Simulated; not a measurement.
System: SnSe.

Calculation: relaxed lattice of one prototype by several density functionals, zero stress, symmetry kept, spin-unpolarised plane waves.

- prototype: rocksalt
- atoms in cell: 2
- periodic directions: 3

Predict the volume per atom by functional. The cases: r2SCAN; PBEsol; PBE; HSE06; LDA.

The least value, 25.435 Å³, is that of LDA, and the largest, 27.767 Å³, that of PBE.

```json
{"functional": "r2SCAN", "volume per atom (Å³)": "27.057", "lattice constant a (Å)": "6.004"}
{"functional": "PBEsol", "volume per atom (Å³)": "26.107", "lattice constant a (Å)": "5.933"}
{"functional": "PBE", "volume per atom (Å³)": "27.767", "lattice constant a (Å)": "6.056"}
{"functional": "HSE06", "volume per atom (Å³)": "26.341", "lattice constant a (Å)": "5.951"}
{"functional": "LDA", "volume per atom (Å³)": "25.435", "lattice constant a (Å)": "5.882"}
```

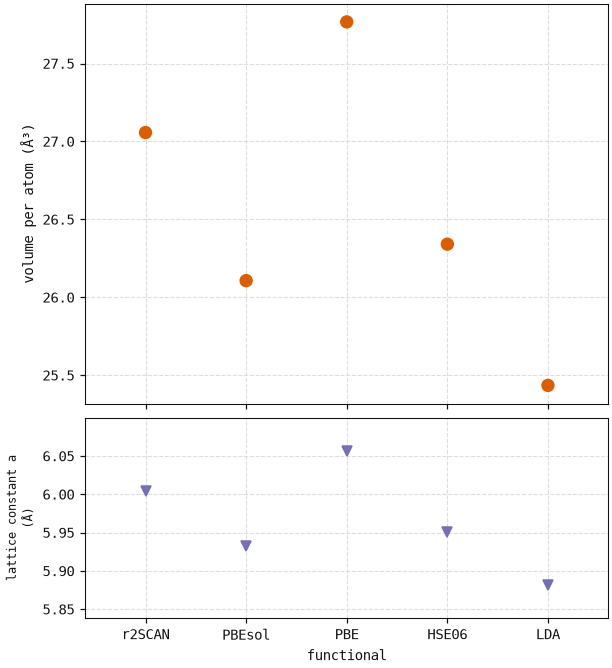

Timing: 5 timed runs behind this (inputs of 2 atoms) needed 1.7 to 20 s of wall time each (median 3.5 s), on 4 threads of Arm Neoverse V1. The hosts were shared with other jobs. The program was a development build.
